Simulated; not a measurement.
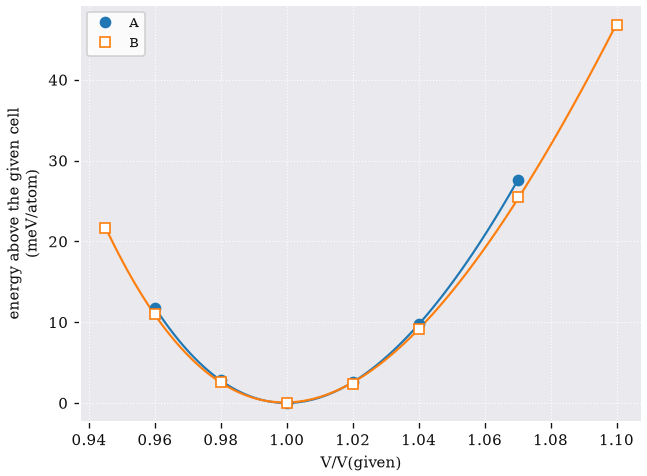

The figure shows the energy above the given cell against V/V(given), with one curve for each functional, for ThS₂ (space group Pnma). The labels are replaced by letters. In alphabetical order the cases are: PBE; r2SCAN.

Computed with an electronic-structure code: plane-wave density functional theory, PAW datasets, Gaussian smearing 0.05 eV: equation of state, the given cell scaled in volume with shape and atoms relaxed at each volume (as far as symmetry leaves them free); third-order Birch-Murnaghan fit. All runs: no spin polarisation.

PAW set soft_2; k mesh 4×6×4.

**Which letter stands for which functional?**

A: r2SCAN; B: PBE.

Timing: 14 of the runs behind this (inputs of 12 atoms) took 23 to 64 s of wall time each (median 41 s), on 8 threads (processor not recorded). The program was a development build.
